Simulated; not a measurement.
# Band-structure calculation of GaN

System: GaN (I4/mmm, 2 atoms in the cell).
Method: DFT, PBE, plane waves, PAW, no spin polarisation.

The structure was built on a prototype by a generator. The geometry comes from this level: r2SCAN (a point of a series of strains). It belongs to a series of runs on one base structure; here: uniaxial_z strain -2.3%. Figures and captions count atoms from 1; the log counts them from 0 in places.

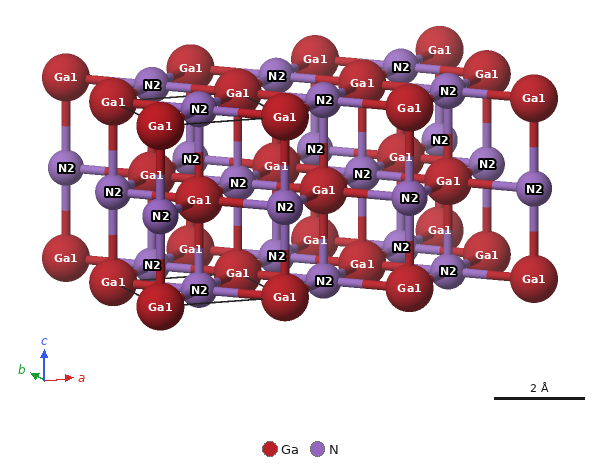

**Figure 1.** The structure (ball-and-stick view of the cell 2 times as large as that of the calculation, set on its symmetry axes, repeated 3 × 2 × 1, seen slightly off an axis; atoms are numbered from 1 in the order of the input). Near neighbours in the crystal (not all of them lie inside the picture): Ga has 6 N at 2.06 to 2.11 Å; N has 6 Ga at 2.06 to 2.11 Å.

### Summary

```csv
quantity,value
outcome,converged
space group (tolerance 0.01 Å),I4/mmm (139)
electrons treated,18
free energy,−4166.9110 eV
Fermi energy,14.060 eV
band gap,0.65 eV
pressure,14.46 GPa
largest force (length of the vector),under 0.001 eV/Å
hardware,"4 threads of an Arm (aarch64) CPU, shared host"
wall time,0.8 s (CPU time 2.5 s)
peak memory,0.3 GiB
```

### Remarks

The cell is under a pressure of 14.5 GPa at this level, so it is not at its volume of zero pressure.

### Input file
```yaml
crystal:
  lattice:
    - [0.0, 2.1085154154, 2.060441264]
    - [2.1085154154, 0.0, 2.060441264]
    - [2.1085154154, 2.1085154154, 0.0]
  atoms:
    - { symbol: Ga, position: [0.0, 0.0, 0.0] }
    - { symbol: "N", position: [0.5, 0.5, 0.5] }
kpoints:
  mp_grid: { grid: [10, 10, 10] }
  band_path:
    path:
      - [0.0, 0.0, 0.0]
      - [0.5, 0.0, 0.5]
      - [0.625, 0.25, 0.625]
      - [0.375, 0.375, 0.75]
      - [0.5, 0.5, 0.5]
      - [0.5, 0.25, 0.75]
      - [0.1875, 0.1875, 0.375]
    npoints: 1
hamiltonian:
  xc: pbe
scf:
  occupations: { method: fermi_dirac, width: 0.02 }
  n_extra_bands: 4
output:
  forces: true
  stress: true
  eigenvalues: true
  write_density: true
  write_potential: true
  elf: true
  volumetric_format: npy
```

Launched with:
```bash
dft run input.yaml --threads 4 --pin off --max-ram 3686MiB --backend cpu --events-out ev --progress --plain --runs-dir out
```

### What the program printed
```
scf.n_extra_bands = 4 over 9 filled bands (N_el = 18.0): the run solves 13 bands
Engine: dft, aarch64-unknown-linux-gnu
Pseudopotentials: kind: paw
Pseudopotential: Ga, paw, valence charge 13, recommended cutoff 420 eV (normal), Ga.paw
Pseudopotential: N, paw, valence charge 5, recommended cutoff 420 eV (normal), N.paw
Functional definition: PBE
  parameter kappa = 0.804
  parameter beta = 0.06672455060314922
  exchange = pbe_x(kappa = kappa, mu = beta*pi^2/3)
  correlation = pbe_c(beta = beta)
Crystal: 2 atoms, lattice volume = 18.321 Å³
Basis set: ecut = 420 eV, 339 PW (Γ), exchange–correlation on 40×40×40 points (8 copies of the dense FFT grid, shifted against one another)
Bands: 13, of which v1, the nominal top of the filled ones, is band 9 counted from 1 (8 counted from 0)
Symmetry: 16 space group operations
Space group: I4/mmm (ITA 139), of the structure as read, at distance tolerance 2.6e-5 Å
k-points: 102 of 1000
Non-local potential: Ga, projectors of the file, l = 0: 2, l = 1: 2, l = 2: 3, l = 3: 1
Non-local potential: N, projectors of the file, l = 0: 2, l = 1: 2, l = 2: 1
PAW form: soft (Blöchl's): semilocal exchange-correlation on the pseudo side does not see the compensation charge
PAW one-centre angular grid: Ga, 590 points (default); XC on 64 Gauss nodes
PAW one-centre angular grid: N, 110 points (default); XC on 64 Gauss nodes
Initial density: superposition of atomic densities (neutral atoms: chi_scale 0, normalization atom), corrected by the library's trained network
Initial wavefunctions: pseudopotential atomic-orbital guess
Functional: x = pbe(κ = 0.804, μ = 0.2195149727645171), c = pbe(β = 0.06672455060314922)
SCF iter   1: F=—  HF=-4166.910974 eV  |F-HF|=—  |Δ(HF+E_count)|=         —  Δρ=2.35e-3  dr2=4.46e-4  ethr=1.77e-3  ⟨swp⟩=4.6  Hψ=7006  notcnv=0
preconditioner: auto → none  [insulator: Δε(μ)=0.639 eV  Ē_g=19.633 eV  σ=0.020 eV  W_gap=1.00  n_scr=8 (ndim 8)  ℏωp=36.8 eV  f_vac=0.000  D(μ)=0.00/eV (n_scr^D=0)  ε∞_Penn≈4.5]
SCF iter   2: F=—  HF=-4166.910938 eV  |F-HF|=—  |Δ(HF+E_count)|=   3.60e-5  Δρ=1.21e-3  dr2=1.06e-4  ethr=2.48e-6  ⟨swp⟩=2.1  Hψ=3050  notcnv=0
SCF iter   3: F=—  HF=-4166.910989 eV  |F-HF|=—  |Δ(HF+E_count)|=   5.10e-5  Δρ=8.88e-5  dr2=9.52e-7  ethr=5.90e-7  ⟨swp⟩=2.4  Hψ=1943  notcnv=0
SCF iter   4: F=—  HF=-4166.910984 eV  |F-HF|=—  |Δ(HF+E_count)|=   4.98e-6  Δρ=2.06e-5  dr2=2.94e-8  ethr=5.29e-9  ⟨swp⟩=2.0  Hψ=2129  notcnv=0
iter 5 did not close the SCF: its close was put off for the readings that it lacked (scf_convergence_deferred on its scf_iter line)
SCF iter   5: F=-4166.910984 eV  HF=-4166.910984 eV  |F-HF|=2.51e-8  |Δ(HF+E_count)|=   5.84e-9  Δρ=1.23e-5  dr2=1.67e-8  ethr=1.63e-10  ⟨swp⟩=2.0  Hψ=2235  notcnv=0
SCF iter   6: F=-4166.910984 eV  HF=-4166.910984 eV  |F-HF|=1.52e-10  |Δ(HF+E_count)|=   8.63e-9  Δρ=2.34e-6  dr2=4.63e-10  ethr=9.30e-11  ⟨swp⟩=4.9  Hψ=7075  notcnv=0
SCF 1 converged in 6 iterations: F = -4166.910984 eV  dr2 = 4.63e-10
  greatest PAW one-centre occupation: 0.997 electrons in one spin orbital (limit 2), on the Ga atom at site 0 (counted from 0), in its partial waves of l = 2
NSCF: frozen V_eff on 7 k-points
SCF converged after 6 iterations
Free energy (F): -4166.910984 eV
Harris-Foulkes:  -4166.910984 eV  (|F-HF|=1.52e-10)
Internal energy: -4166.910984 eV  (E = F + TS)
E sigma→0 (E₀):  -4166.910984 eV
Fermi energy:    14.059624 eV
--- Per-component energies (eV) ---
  E_band       = 56.379230
  E_kinetic    = 249.754209
  E_local      = -1642.032171  (includes V_loc(G=0)·N_el)
  E_nonlocal   = 477.448376
  E_hartree    = 774.931774
  E_xc         = -129.091593
  E_vxc        = -134.790685  (∫ρ·V_xc dr)
  E_paw        = -2124.099883  (= ΣΔE_a)
  E_vpaw       = -443.864713  (= ΣTr[D̂ρ^β])
  E_aug_tail   = -0.000105  (compensation charges beyond the density's cutoff)
  E_ewald      = -1773.821591
  E_smearing   = -0.000000  (= −TS)
  E_closure    = 0.000000  (closes the sum)
  Σ components = -4166.910984   (vs F -4166.910984, Δ=0.00e0)
--- Forces (eV/Å), atoms counted from 1 ---
  atom   1  Ga    -0.00000000     0.00000000     0.00000000
  atom   2  N      0.00000000    -0.00000000     0.00000000
  max |Σ_I F_I| component: 5.52e-30 eV/Å
--- Stress (GPa, compression-positive) ---
       12.596997       0.000000       0.000000
        0.000000      12.596997       0.000000
        0.000000       0.000000      18.178916
  P = ⅓ Tr σ = 14.4576 GPa (144.576 kbar)
--- Band table (eV; the first three rows and the last of 102) ---
  k-point 0: bands = ["-3.8866", "-0.3375", "-0.3375", "-0.3237", "-0.2470", "-0.2132", "13.0218", "13.2396", "13.2396", "16.2989", "28.4491", "28.4491", "28.6333"]
  k-point 1: bands = ["-3.6862", "-0.3428", "-0.3283", "-0.3165", "-0.2578", "-0.2301", "12.0009", "13.1425", "13.2528", "17.2250", "26.1278", "27.6279", "28.0535"]
  k-point 2: bands = ["-3.1052", "-0.3655", "-0.3599", "-0.3384", "-0.2298", "-0.2245", "9.9489", "13.2430", "13.2960", "18.4773", "24.1014", "25.8309", "26.4119"]
  k-point 101: bands = ["-2.1920", "-0.5335", "-0.1168", "-0.0240", "-0.0240", "2.9174", "6.4048", "10.4677", "10.4677", "14.3582", "21.3796", "26.1393", "28.4565"]
```

### File bands.tsv
```
# k_distance	band_0	band_1	band_2	band_3	band_4	band_5	band_6	band_7	band_8	band_9	band_10	band_11	band_12
# fermi_ev = 14.059624
# lock_threshold_ev = 1e-6
# [0, 0, 0] at k_distance = 0.000000
# [0.5, 0, 0.5] at k_distance = 1.489955
# [0.625, 0.25, 0.625] at k_distance = 2.022914
# [0.375, 0.375, 0.75] at k_distance = 2.938904
# [0.5, 0.5, 0.5] at k_distance = 3.865558
# [0.5, 0.25, 0.75] at k_distance = 4.931476
# [0.1875, 0.1875, 0.375] at k_distance = 5.881140
# levels_relative_to = fermi_ev
# free_energy_ev = -4166.910984
# largest_residual_norms_ev = 6.094e-4 9.957e-4 5.733e-4 7.222e-4 7.696e-4 3.298e-4 2.236e-4 5.093e-4 2.704e-4 8.527e-4 1.390e-3 1.467e-3 4.720e-4
0.000000	-17.946180	-14.397088	-14.397088	-14.383279	-14.306667	-14.272825	-1.037798	-0.820007	-0.820007	2.239245	14.389483	14.389483	14.573659
1.489955	-16.282065	-14.589869	-14.170539	-14.108600	-14.077946	-11.375874	-7.715689	-3.612137	-3.283799	0.539274	7.599534	11.790645	14.277430
2.022914	-15.947590	-14.511162	-14.323318	-14.245682	-14.130034	-11.795803	-6.690452	-6.225836	-2.474646	3.144279	8.822154	10.984131	12.616373
2.938904	-15.965212	-14.515455	-14.320334	-14.228591	-14.124125	-11.645744	-6.677002	-6.140689	-2.643153	2.838568	8.654045	11.282079	12.426851
3.865558	-14.685396	-14.633539	-14.572816	-14.563005	-14.157486	-14.139513	-8.755464	-0.573168	-0.456419	4.468503	8.703630	9.206169	9.477276
4.931476	-15.942320	-14.398380	-14.384433	-14.369490	-14.080716	-11.487717	-5.913749	-5.875474	-4.940986	4.900353	9.670572	10.035287	10.324202
5.881140	-16.374605	-14.462145	-14.453919	-14.430449	-14.291192	-14.026709	-5.211408	-2.991965	-0.385860	6.153826	8.167916	9.915083	10.364703
```

### File rho_z.tsv
```
# z_ang	rho[e/angstrom^3]
# format = dft-planar-average/11
# lattice	0.000000000	2.108515415	2.060441264
# lattice	2.108515415	0.000000000	2.060441264
# lattice	2.108515415	2.108515415	0.000000000
# sites	2
# site	31	0.000000000	0.000000000	0.000000000
# site	7	2.108515415	2.108515415	2.060441264
0.000000	2.355589e0
0.149095	2.067587e0
0.298189	1.446325e0
0.447284	9.074848e-1
0.596378	6.247980e-1
0.745473	5.431120e-1
0.894567	5.677270e-1
1.043662	6.369555e-1
1.192756	7.091394e-1
1.341851	7.573175e-1
1.490946	7.733457e-1
1.640040	7.573175e-1
1.789135	7.091394e-1
1.938229	6.369555e-1
2.087324	5.677270e-1
2.236418	5.431120e-1
2.385513	6.247980e-1
2.534607	9.074848e-1
2.683702	1.446325e0
2.832797	2.067587e0
```

### File v_z.tsv
```
# z_ang	v_es[eV]	v_tot[eV]
# format = dft-planar-average/11
# xc	pbe
# density_cutoff_ev	1680
# datasets	Ga=:simpson_from_first_knot:soft	N=:simpson_from_first_knot:soft
# lattice	0.000000000	2.108515415	2.060441264
# lattice	2.108515415	0.000000000	2.060441264
# lattice	2.108515415	2.108515415	0.000000000
# sites	2
# site	31	0.000000000	0.000000000	0.000000000
# site	7	2.108515415	2.108515415	2.060441264
0.000000	5.701947e0	-6.549982e0
0.149095	5.825106e0	-6.417921e0
0.298189	6.174592e0	-6.041994e0
0.447284	6.750965e0	-5.427426e0
0.596378	7.369228e0	-4.785078e0
0.745473	7.636095e0	-4.555278e0
0.894567	7.486291e0	-4.827488e0
1.043662	7.036267e0	-5.442124e0
1.192756	6.367006e0	-6.254410e0
1.341851	5.710919e0	-7.009129e0
1.490946	5.439024e0	-7.319334e0
1.640040	5.710919e0	-7.009129e0
1.789135	6.367006e0	-6.254410e0
1.938229	7.036267e0	-5.442124e0
2.087324	7.486291e0	-4.827488e0
2.236418	7.636095e0	-4.555278e0
2.385513	7.369228e0	-4.785078e0
2.534607	6.750965e0	-5.427426e0
2.683702	6.174592e0	-6.041994e0
2.832797	5.825106e0	-6.417921e0
```

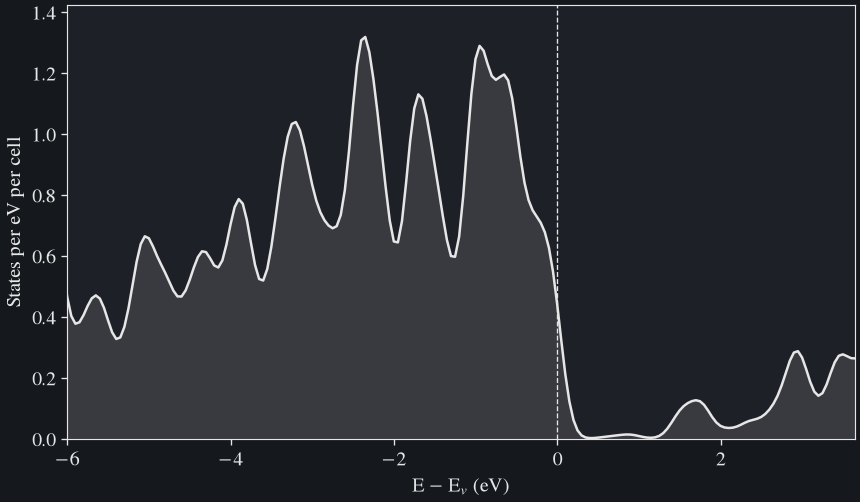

**Figure 2.** Density of states (the curve is built from the levels of the k mesh with Gaussians 0.3 eV wide, which also blur the band edges), with energies from the valence-band top. There is a gap of 0.65 eV on the k-point mesh. Small ripples come from the finite k-point mesh.

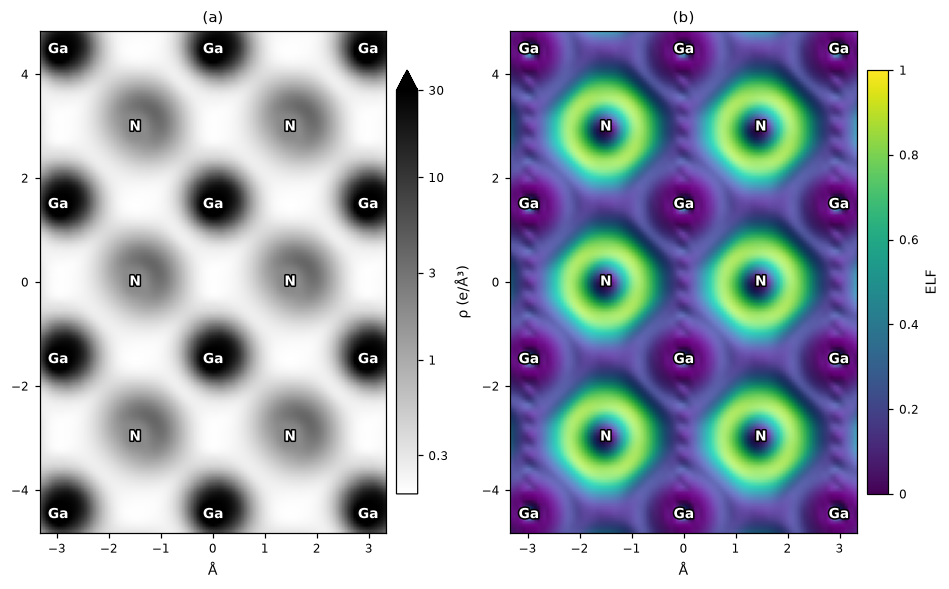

**Figure 3.** (a) valence electron density; (b) electron localisation function on the (001) plane of the conventional cell. The section cuts through Ga and N sites. Ga–N (2.11 Å): ρ at the midpoint is about 0.52 e/Å³; the ELF is about 0.35 at the midpoint. Away from the nuclei the density in this plane falls to 0.18 e/Å³ at its lowest. The strong features right at Ga lie inside the PAW spheres (semicore, d or f shells) and say nothing about bonding. In a PAW calculation such maps are meaningful between the atoms, not at the nuclei.

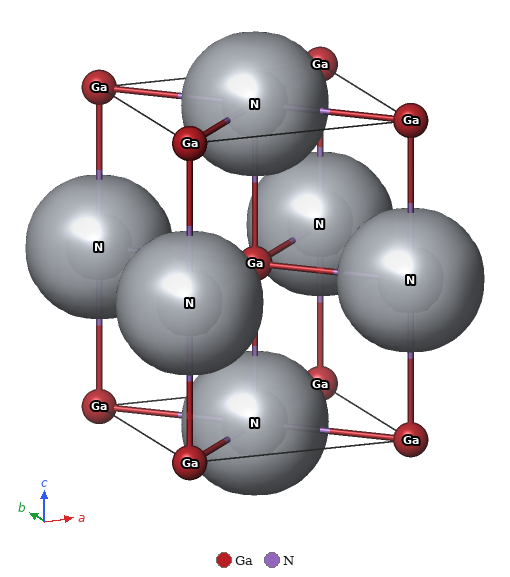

**Figure 4.** Isosurface of the electron localisation function at 0.65 (grey), seen slightly off an axis. Core shells and regions of very low density are left out. Sticks mark near contacts. The outline is the cell set on symmetry axes. Values along some short contacts: Ga–N (2.06 Å): the ELF is about 0.35 at the midpoint. Ga–N (2.11 Å): the ELF is about 0.35 at the midpoint.
